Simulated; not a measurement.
System: ThCo, space group Cmcm (No. 63) (cell built by us, not taken from a database).

Input file:
```
crystal:
  lattice:
    - [1.8503485641, -5.5357292693, 0.0]
    - [1.8503485641, 5.5357292693, 0.0]
    - [0.0, 0.0, 3.9043530145]
  atoms:
    - { symbol: Th, position: [0.8668040407, 0.1331959593, 0.25] }
    - { symbol: Th, position: [0.1331959593, 0.8668040407, 0.75] }
    - { symbol: Co, position: [0.5922696514, 0.4077303486, 0.25], spin: 0.05 }
    - { symbol: Co, position: [0.4077303486, 0.5922696514, 0.75], spin: 0.05 }
basis:
  ecutwfc: 420
  ecutrho_ratio: 4
kpoints:
  mp_grid: { grid: [10, 10, 10] }
hamiltonian:
  xc: pbesol
scf:
  occupations: { method: gaussian, width: 0.15 }
  lower_state_search: "off"
output: {}
magnetization:
  spin_polarized: true
phonons:
  method: fd
  supercell: [2, 2, 2]
  qpath:
    path:
      - [[0.0, 0.0, 0.0], [-0.5, 0.5, 0.0], [-0.2779317, 0.7220683, 0.0]]
      - [[0.2779317, 0.2779317, 0.0], [0.0, 0.0, 0.0], [0.0, 0.0, 0.5], [0.2779317, 0.2779317, 0.5]]
      - [[-0.2779317, 0.7220683, 0.5], [-0.5, 0.5, 0.5], [-0.5, 0.5, 0.0]]
      - [[0.0, 0.0, 0.0], [0.0, 0.5, 0.0], [0.0, 0.5, 0.5], [0.0, 0.0, 0.5], [-0.5, 0.5, 0.5]]
    npoints: 6
  temperatures: { t_min: 0, t_max: 1000, t_step: 100 }
checkpoint:
  read: start.run
  write: ck
  compress: false
  write_wavefunctions: false
  write_every: 100000
```

Command:
```bash
dft run input.yaml --threads 4 --pin off --max-ram 8192MiB --backend cpu --events-out ev --progress --plain --runs-dir out
```

Calculation: plane-wave density functional theory, PAW datasets, Gaussian smearing 0.15 eV: harmonic lattice thermodynamics at fixed volume from displacements in the supercell given. Level: PBEsol, collinear spin, no spin-orbit coupling. The state reached is without moments.

PAW set soft_2; wave cutoff 420 eV; symmetry use detected; k mesh of unit cell 10×10×10; supercell (2, 2, 2).

Describe the result: the phonon free energy against temperature. The temperature takes the values 100, 200, 300, 400, 500, 600, 700, 800, 900, 1000 K.

The phonon free energy falls from 12 meV/atom at temperature 100 K to −504 meV/atom at 1000 K. The zero point phonon energy is 19.9 meV/atom.

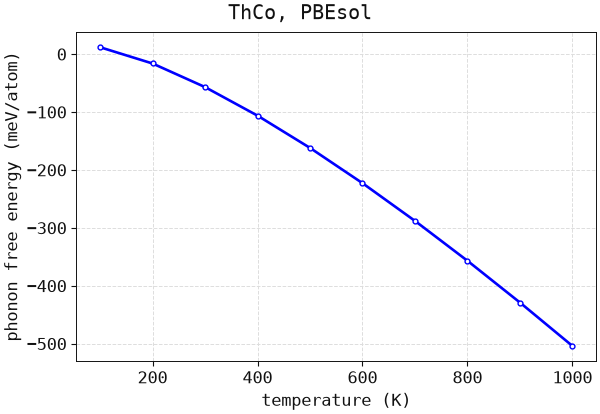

Keep in mind: a metal or a gap under 0.1 eV, low and unstable modes depend on mesh and smearing; the moment on Co can depend on the start.
